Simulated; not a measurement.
System: zincblende ZnSe, space group F-43m, 2 atoms in the primitive cell, relaxed with r2SCAN; unstrained, cubic a = 5.665 Å. All lengths are scaled by the strain listed; symmetry fixes the atoms. Points keep the names and reduced coordinates of the unstrained primitive cell. Method: r2SCAN, built-in PAW set, no spin polarisation, no spin-orbit coupling, 8×8×8 k mesh, 500 eV cutoff.

At 0 % the lowest conduction levels at the points plotted lie 1.87 eV (Γ), 3.05 eV (L), 3.34 eV (X) and 3.99 eV (U) above the valence top at Γ.

### How does each level move from −5.31 % to +4 %?

Γ falls by 1.22 eV, L falls by 0.53 eV, X rises by 0.65 eV and U rises by 0.25 eV. Straight lines through the points have slopes of −131 at Γ, −56 at L, +69 at X and +27 at U (meV for each 1 % of strain). The points bend away from straight lines by up to 0.05 eV, so these are means over the range. The lowest is the one at Γ, over the whole range, so among these points the gap stays direct.

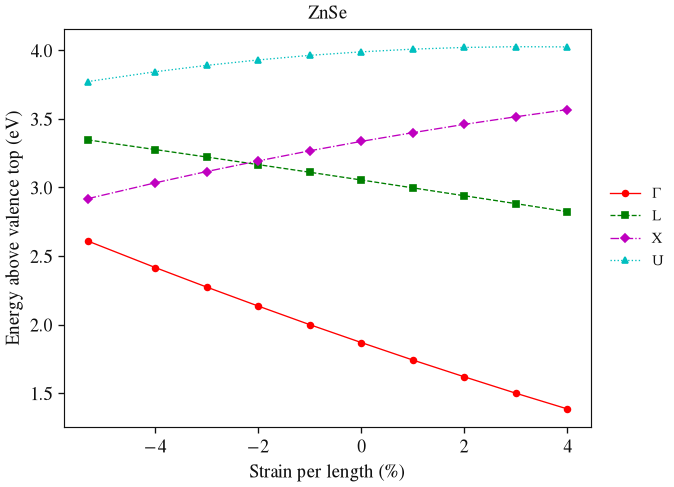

Lowest conduction level at each named k point, counted from the valence-band top at Γ. The names follow the standardised cell of this lattice; in reduced coordinates of the cell that was run, L is (0, 0, 0.5), X is (−0.5, −0.5, 0) and U is (−0.375, −0.375, 0.25).

```csv
strain,Γ (eV),L (eV),X (eV),U (eV)
−5.31 %,2.61,3.35,2.92,3.77
−4 %,2.42,3.28,3.03,3.84
−3 %,2.27,3.22,3.12,3.89
−2 %,2.14,3.17,3.19,3.93
−1 %,2.00,3.11,3.27,3.96
0 %,1.87,3.05,3.34,3.99
+1 %,1.74,3.00,3.40,4.01
+2 %,1.62,2.94,3.46,4.02
+3 %,1.50,2.88,3.52,4.03
+4 %,1.39,2.82,3.57,4.02
```

Spin-orbit coupling is left out, which matters for Se. The PAW data sets were made with another functional. LDA, GGA and most meta-GGA functionals understate gaps.

Timing: 10 timed runs behind this (r2SCAN single point; inputs of 2 atoms) took 2 to 3.1 s of wall time each (median 2.6 s), on 2 to 4 threads of AMD EPYC 7R13 (Zen 3), where recorded. Launch command of the longest: `dft run input.yaml --threads 2 --pin off --max-ram 20275MiB --backend cpu --events-out ev --progress --plain --runs-dir out`. Some hosts were shared, and the program was a development build.
